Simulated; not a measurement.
Rh: band-structure calculation

System: Rh (2 atoms in the cell).
Method: DFT, PBE, PAW with the program's default frozen-core files, scalar-relativistic, no spin polarisation.

It belongs to a series of runs on one base structure; here: volume scaled by 0.65, PAW files. Figures and captions count atoms from 1; the log counts them from 0 in places.

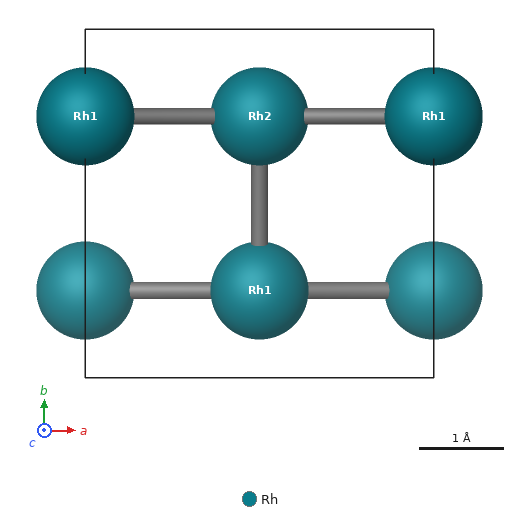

*The input geometry (ball-and-stick view of the cell 2 times as large as that of the calculation, set on its symmetry axes, along the c axis; atoms are numbered from 1 in the order of the input). An atom can appear more than once, as a periodic image.*

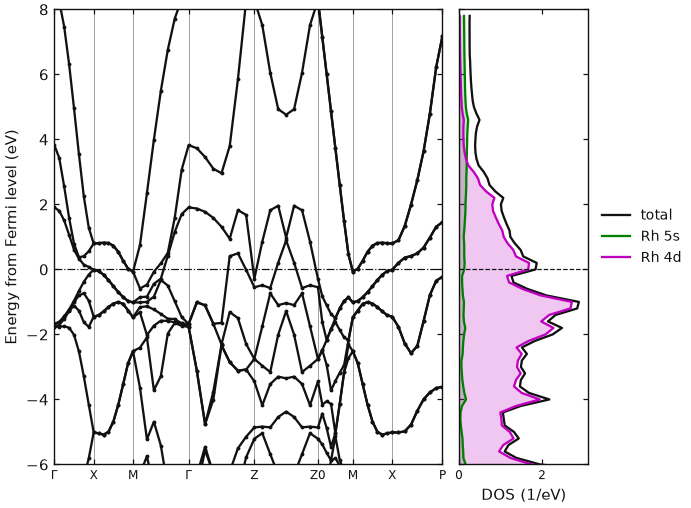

*Band structure along Γ–X–M–Γ–Z–Z0–M–X–P and density of states (projected on Löwdin-orthogonalised atomic shells), with energies from the Fermi level.*

Bands cross the Fermi level: a metal at this level of theory.

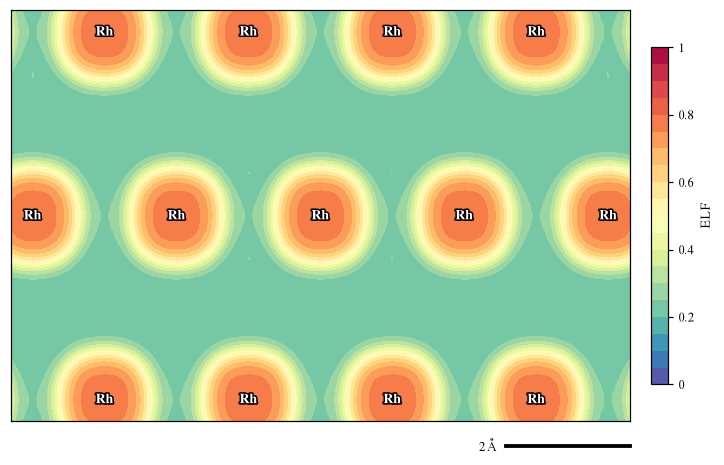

*ELF on the (110) plane of the conventional cell.*

Rh–Rh (2.32 Å): the ELF is about 0.25 at the midpoint; no shared electron pair. The strong features right at Rh lie inside the PAW spheres (semicore, d or f shells) and say nothing about bonding. In a PAW calculation such maps are meaningful between the atoms, not at the nuclei.

These pictures come from the run below.

Input file:
```yaml
crystal:
  lattice:
    - [-2.0932058434, 2.0932058434, 1.1584555263]
    - [2.0932058434, -2.0932058434, 1.1584555263]
    - [2.0932058434, 2.0932058434, -1.1584555263]
  atoms:
    - { symbol: Rh, position: [-0.375, -0.125, -0.25] }
    - { symbol: Rh, position: [0.375, 0.125, 0.25] }
kpoints:
  mp_grid: { grid: [18, 18, 18] }
  band_path:
    path:
      - [0.0, 0.0, 0.0]
      - [0.0, 0.0, 0.5]
      - [-0.5, 0.5, 0.5]
      - [0.0, 0.0, 0.0]
      - [0.3265728591, 0.3265728591, -0.3265728591]
      - [-0.3265728591, 0.6734271409, 0.3265728591]
      - [-0.5, 0.5, 0.5]
      - [0.0, 0.0, 0.5]
      - [0.25, 0.25, 0.25]
    npoints: 8
scf:
  occupations: { method: fermi_dirac, width: 0.08 }
hamiltonian:
  xc: pbe
  pseudopotentials: { kind: paw }
output:
  forces: true
  stress: true
  eigenvalues: true
  populations: true
  dos: { projected: true, de: 0.2, e_range: [-14, 8] }
  write_density: true
  write_potential: true
  elf: true
  volumetric_format: npy
```

Launched with:
```bash
dft run input.yaml --threads 1 --pin off --max-ram 2048MiB --backend cpu --events-out ev --progress --plain --runs-dir out
```

Output:
```
Engine: dft, aarch64-unknown-linux-gnu
Pseudopotentials: kind: paw
Pseudopotential: Rh, paw, valence charge 17, recommended cutoff 420 eV (normal), Rh.paw
Functional definition: PBE
  parameter kappa = 0.804
  parameter beta = 0.06672455060314922
  exchange = pbe_x(kappa = kappa, mu = beta*pi^2/3)
  correlation = pbe_c(beta = beta)
Crystal: 2 atoms, lattice volume = 20.303 Å³
Basis set: ecut = 420 eV, 399 PW (Γ), exchange–correlation on 48×48×48 points (8 copies of the dense FFT grid, shifted against one another)
Bands: 21, of which v1, the nominal top of the filled ones, is band 17 counted from 1 (16 counted from 0)
Symmetry: 16 space group operations
Space group: I41/amd (ITA 141), of the structure as read, at distance tolerance 2.7e-5 Å
k-points: 480 of 5832
Non-local potential: Rh, projectors of the file, l = 0: 3, l = 1: 2, l = 2: 2, l = 3: 1
PAW form: soft (Blöchl's): semilocal exchange-correlation on the pseudo side does not see the compensation charge
PAW one-centre angular grid: Rh, 590 points (default); XC on 64 Gauss nodes
Initial density: superposition of atomic densities (neutral atoms: chi_scale 0, normalization atom), corrected by the library's trained network
Initial wavefunctions: pseudopotential atomic-orbital guess
Functional: x = pbe(κ = 0.804, μ = 0.2195149727645171), c = pbe(β = 0.06672455060314922)
SCF iter   1: F=—  HF=-12799.061770 eV  |F-HF|=—  |Δ(HF+E_count)|=         —  Δρ=1.78e-2  dr2=2.10e-2  ethr=1.77e-3  ⟨swp⟩=5.3  Hψ=43717  notcnv=0
preconditioner: auto → none  [metal: Δε(μ)=0.003 eV  Ē_g=10.641 eV  σ=0.080 eV  W_gap=0.01  n_scr=4 (ndim 8)  ℏωp=35.0 eV  f_vac=0.000  D(μ)=1.75/eV (n_scr^D=16)  sad-step TF]
SCF iter   2: F=—  HF=-12799.053613 eV  |F-HF|=—  |Δ(HF+E_count)|=   8.16e-3  Δρ=9.20e-3  dr2=6.21e-3  ethr=6.17e-5  ⟨swp⟩=1.1  Hψ=14173  notcnv=0
SCF iter   3: F=—  HF=-12799.049932 eV  |F-HF|=—  |Δ(HF+E_count)|=   3.68e-3  Δρ=1.21e-3  dr2=6.59e-5  ethr=1.83e-5  ⟨swp⟩=2.9  Hψ=18946  notcnv=0
SCF iter   4: F=—  HF=-12799.049951 eV  |F-HF|=—  |Δ(HF+E_count)|=   1.85e-5  Δρ=2.59e-4  dr2=5.26e-6  ethr=1.94e-7  ⟨swp⟩=2.9  Hψ=19536  notcnv=0
iter 5 did not close the SCF: its close was put off for the readings that it lacked (scf_convergence_deferred on its scf_iter line)
SCF iter   5: F=-12799.049949 eV  HF=-12799.049949 eV  |F-HF|=6.05e-8  |Δ(HF+E_count)|=   1.97e-6  Δρ=3.54e-5  dr2=9.83e-8  ethr=1.55e-8  ⟨swp⟩=2.6  Hψ=17958  notcnv=0
SCF iter   6: F=-12799.049949 eV  HF=-12799.049949 eV  |F-HF|=2.13e-9  |Δ(HF+E_count)|=   3.64e-8  Δρ=4.42e-6  dr2=2.68e-9  ethr=2.89e-10  ⟨swp⟩=7.0  Hψ=68351  notcnv=0
SCF 1 converged in 6 iterations: F = -12799.049949 eV  dr2 = 2.68e-9
  greatest PAW one-centre occupation: 1.000 electrons in one spin orbital (limit 2), on the Rh atom at site 1 (counted from 0), in its partial waves of l = 0
NSCF: frozen V_eff on 65 k-points
SCF converged after 6 iterations
Free energy (F): -12799.049949 eV
Harris-Foulkes:  -12799.049949 eV  (|F-HF|=2.13e-9)
Internal energy: -12799.013311 eV  (E = F + TS)
E sigma→0 (E₀):  -12799.031630 eV
Entropy (-TS):   -0.036638 eV (-18.319 meV/atom)
Fermi energy:    32.573631 eV
--- Per-component energies (eV) ---
  E_band       = 128.916728
  E_kinetic    = 1187.326676
  E_local      = -2504.161677  (includes V_loc(G=0)·N_el)
  E_nonlocal   = 723.258364
  E_hartree    = 923.420249
  E_xc         = -454.716852
  E_vxc        = -572.088895  (∫ρ·V_xc dr)
  E_paw        = -7181.042467  (= ΣΔE_a)
  E_vpaw       = -552.262921  (= ΣTr[D̂ρ^β])
  E_aug_tail   = 0.001777  (compensation charges beyond the density's cutoff)
  E_ewald      = -5493.099381
  E_smearing   = -0.036638  (= −TS)
  E_closure    = 0.000000  (closes the sum)
  Σ components = -12799.049949   (vs F -12799.049949, Δ=0.00e0)
--- Forces (eV/Å), atoms counted from 1 ---
  atom   1  Rh     0.00000000     0.00000000     0.00000000
  atom   2  Rh     0.00000000    -0.00000000     0.00000000
  max |Σ_I F_I| component: 2.78e-17 eV/Å
--- Stress (GPa, compression-positive) ---
      251.930052       0.000000       0.000000
        0.000000     251.930052      -0.000000
        0.000000       0.000000     251.903169
  P = ⅓ Tr σ = 251.9211 GPa (2519.211 kbar)
--- Band table (eV; the first three rows and the last of 480) ---
  k-point 0: bands = ["-47.6388", "-46.6808", "-16.3756", "-16.3756", "-14.2537", "-14.2190", "-14.0740", "-14.0740", "21.9377", "22.5251", "23.9767", "25.3661", "25.9768", "30.8054", "30.8054", "30.8967", "30.8967", "34.4812", "36.3984", "41.1027", "41.1027"]
  k-point 1: bands = ["-47.6316", "-46.6881", "-16.3620", "-16.3619", "-14.2858", "-14.2170", "-14.0961", "-14.0608", "22.0045", "22.6001", "24.0229", "25.3349", "25.9436", "30.8122", "30.8563", "30.9374", "30.9477", "34.3991", "36.0813", "40.8821", "41.4629"]
  k-point 2: bands = ["-47.6101", "-46.7098", "-16.3214", "-16.3212", "-14.3647", "-14.2112", "-14.1612", "-14.0380", "22.2025", "22.8187", "24.1611", "25.2489", "25.8561", "30.8235", "30.9992", "31.0559", "31.0862", "34.1612", "35.3414", "40.2552", "42.3349"]
  k-point 479: bands = ["-47.1490", "-47.1490", "-16.8307", "-16.8307", "-14.2523", "-14.2523", "-13.7852", "-13.7852", "24.6666", "24.6666", "26.1590", "26.1590", "30.0550", "30.0550", "31.1009", "31.1009", "31.5591", "31.5591", "32.5062", "32.5062", "44.1001"]
--- Löwdin populations: 2 sites ---
  site symbol       q [e]
     0     Rh     16.9114
     1     Rh     16.9114
  spilling = 0.005213 (of n_electrons = 34.000000)
```

File rho_z.tsv:
```
# z_ang	rho[e/angstrom^3]
# format = dft-planar-average/11
# lattice	-2.093205843	2.093205843	1.158455526
# lattice	2.093205843	-2.093205843	1.158455526
# lattice	2.093205843	2.093205843	-1.158455526
# sites	2
# site	45	0.000000000	-1.046602922	-0.289613882
# site	45	0.000000000	1.046602922	0.289613882
0.000000	9.480998e-1
0.132452	1.049402e0
0.264904	1.317436e0
0.397355	1.673723e0
0.529807	2.031836e0
0.662259	2.300729e0
0.794711	2.401062e0
0.927162	2.300729e0
1.059614	2.031836e0
1.192066	1.673723e0
1.324518	1.317436e0
1.456970	1.049402e0
1.589421	9.480998e-1
1.721873	1.049402e0
1.854325	1.317436e0
1.986777	1.673723e0
2.119228	2.031836e0
2.251680	2.300729e0
2.384132	2.401062e0
2.516584	2.300729e0
2.649036	2.031836e0
2.781487	1.673723e0
2.913939	1.317436e0
3.046391	1.049402e0
```

File v_z.tsv:
```
# z_ang	v_es[eV]	v_tot[eV]
# format = dft-planar-average/11
# xc	pbe
# density_cutoff_ev	1680
# datasets	Rh=:simpson_from_first_knot:soft
# lattice	-2.093205843	2.093205843	1.158455526
# lattice	2.093205843	-2.093205843	1.158455526
# lattice	2.093205843	2.093205843	-1.158455526
# sites	2
# site	45	0.000000000	-1.046602922	-0.289613882
# site	45	0.000000000	1.046602922	0.289613882
0.000000	1.833498e1	3.725028e0
0.132452	1.742735e1	2.676310e0
0.264904	1.504454e1	-9.600090e-2
0.397355	1.210198e1	-3.564702e0
0.529807	9.536152e0	-6.630408e0
0.662259	7.846005e0	-8.661115e0
0.794711	7.259445e0	-9.366098e0
0.927162	7.846005e0	-8.661115e0
1.059614	9.536152e0	-6.630408e0
1.192066	1.210198e1	-3.564702e0
1.324518	1.504454e1	-9.600090e-2
1.456970	1.742735e1	2.676310e0
1.589421	1.833498e1	3.725028e0
1.721873	1.742735e1	2.676310e0
1.854325	1.504454e1	-9.600090e-2
1.986777	1.210198e1	-3.564702e0
2.119228	9.536152e0	-6.630408e0
2.251680	7.846005e0	-8.661115e0
2.384132	7.259445e0	-9.366098e0
2.516584	7.846005e0	-8.661115e0
2.649036	9.536152e0	-6.630408e0
2.781487	1.210198e1	-3.564702e0
2.913939	1.504454e1	-9.600090e-2
3.046391	1.742735e1	2.676310e0
```

Summary:

```tsv
quantity	value
outcome	converged
space group (tolerance 0.01 Å)	I4₁/amd (141)
electrons treated	34
free energy	−12799.0499 eV
Fermi energy	32.574 eV
pressure	251.92 GPa
electronic character	metal
largest force (length of the vector)	under 0.001 eV/Å
hardware	1 thread of Arm Neoverse V1, 24 GiB of memory available, shared host
wall time	16 s
peak memory	0.41 GiB
```

The cell is under a pressure of 252 GPa at this level, so it is not at its volume of zero pressure.
